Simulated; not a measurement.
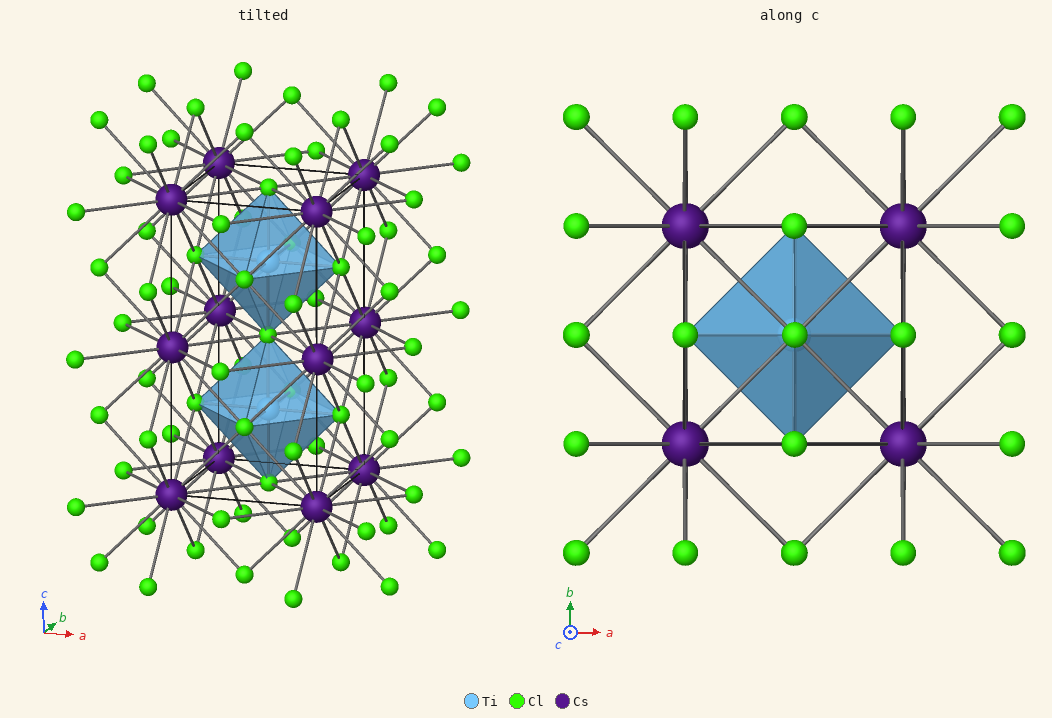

Shown here is a polyhedral view of the crystal, taken slightly off an axis and along the c axis. The box is the unit cell; atoms on or close to its faces, edges and corners are drawn wherever they repeat. Some atoms of the next cells are drawn as well. Cell: a = 5.31 Å, b = 5.31 Å, c = 10.60 Å, α = 90.03°, β = 90.00°, γ = 90.00°.

Its origin is a generated cell, made by putting these elements into a known structure type (the compound may or may not exist in this form). This is the structure after a relaxation with DFT, PAW plane waves, PBE+U.

Question: What is this?

Answer: The material is CsTiCl$_{3}$. Strictly the space group is Pmma (No. 51, within 0.01 Å). It is a distorted form of a primitive cubic structure, space group Pm-3m (No. 221) within 0.25 Å: cubic perovskite. It has 10 atoms to the cell (2 Cs, 2 Ti, 6 Cl). The polyhedra are TiCl6 octahedra; they share corners. Each Ti has six Cl in an octahedral arrangement at about 2.7 Å. Each Cl is bonded to four Cs and two Ti in a distorted octahedral arrangement (about 3.7 to 3.8 Å to Cs, 2.7 Å to Ti). The coordination shell of Cs holds twelve Cl in a cuboctahedral arrangement at about 3.7 to 3.8 Å. The bonds build a three-dimensional framework.

Run with an electronic-structure code, DFT, PAW plane waves, PBE+U and these settings: E_cut = 420 eV, a 5×5×3 k-point grid, Gaussian smearing of 0.022 eV, U_eff = 5.43 eV on Ti d, collinear spins.

Question: Which atoms carry magnetic moments in this run, and how do they order?

Answer: The state reached is antiferromagnetic. Sizes: Ti 1.6 μB; net moment 0.0 μB in the run's cell of 10 atoms.

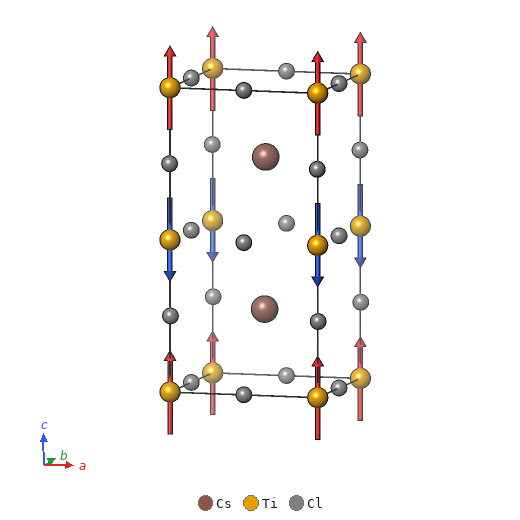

Site moments above 0.25 μB as arrows, small induced ones on non-metal atoms left out (red along the largest or up, blue against, purple across). The run's cell of 10 atoms is drawn, so axes and origin can differ from the first picture.

Question: What is the electronic character?

Answer: An insulator at this level, with a gap of 4.19 eV on the k-mesh.

Question: What does a Bader analysis give?

Answer: Cs +0.87 e; Ti +1.59 e; Cl -0.82 e.

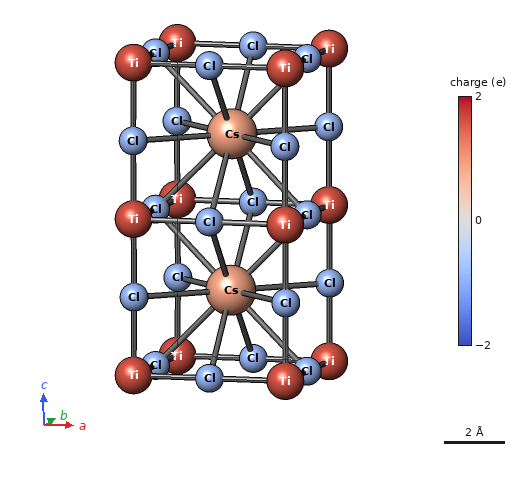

The atoms coloured by those charges. The run's cell of 10 atoms is drawn, so axes and origin can differ from the first picture.

Question: Are forces and stress small enough to call this relaxed?

Answer: Yes. All forces vanish to within 0.01 eV/Å. The pressure is 0.0 GPa, close to zero.

Run time: the run behind this (10 atoms in its input) took 15 min of wall time on 2 threads of Arm Neoverse V1, with a peak memory of 1.3 GiB. Command: `dft run input.yaml --threads 2 --pin off --max-ram 4096MiB --backend cpu --events-out ev --progress --plain --runs-dir out`. The host was shared, and the program was a development build.
